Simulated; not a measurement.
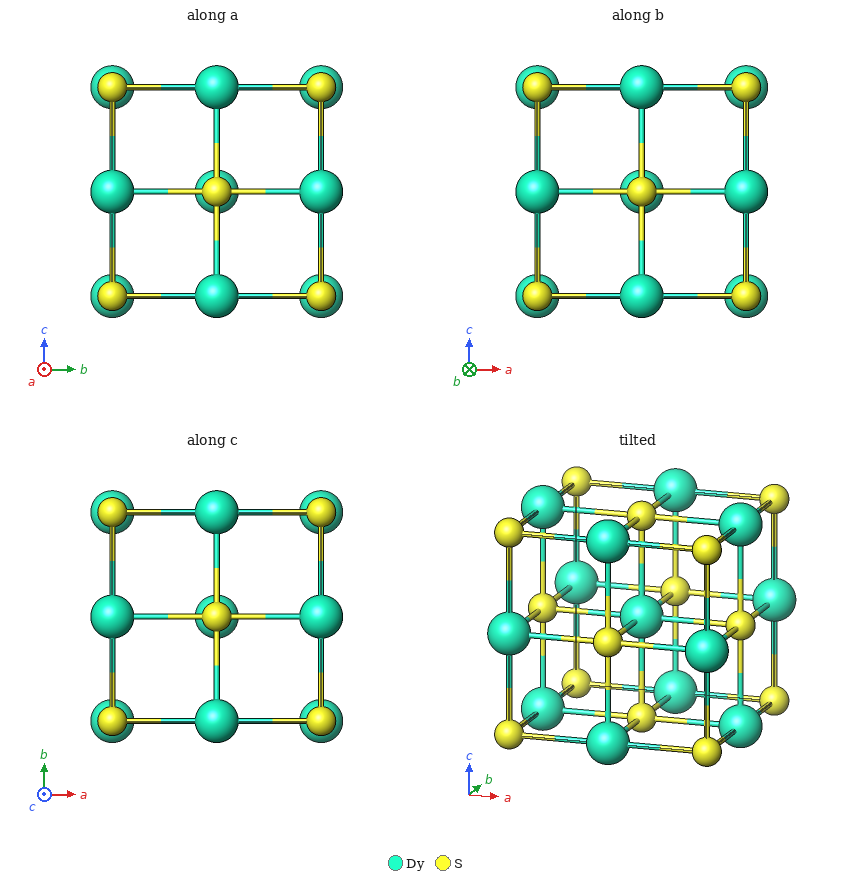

View along the a axis, along the b axis, along the c axis and slightly off an axis, drawn as a ball-and-stick model. The frame is the conventional unit cell; atoms at its boundary are shown with their periodic copies.

Lattice parameters: a = 5.800 Å, b = 5.800 Å, c = 5.800 Å, α = 90.00°, β = 90.00°, γ = 90.00°. Put a along x and b in the xy plane.

Convert the drawing into a POSCAR file.

Answer.
```
Dy S
1.0
     5.800    0.000    0.000
     0.000    5.800    0.000
     0.000    0.000    5.800
Dy S
4 4
Direct
  0.5000 0.0000 0.0000
  0.5000 0.5000 0.5000
  0.0000 0.0000 0.5000
  0.0000 0.5000 0.0000
  0.0000 0.0000 0.0000
  0.0000 0.5000 0.5000
  0.5000 0.0000 0.5000
  0.5000 0.5000 0.0000
```

The structure was taken from a structure type filled with these elements by a generator (whether the compound takes this form wasn't checked). The cell was then strained or its atoms displaced on purpose. An electronic-structure calculation with the program was run on it.

At this level of theory the run's own cell isn't at rest (stretched, at -5 GPa), so its distances can differ from those at equilibrium, the more so the softer the solid.

The PBE single point behind this (2 atoms in its input) took 50 s (wall time) on 2 threads of Arm Neoverse V2, with a peak memory of 0.51 GiB. The command was `dft run input.yaml --threads 2 --pin off --max-ram 2662MiB --backend cpu --events-out ev --progress --plain --runs-dir out`. The host was shared, so the time is rough. The program was a development build.
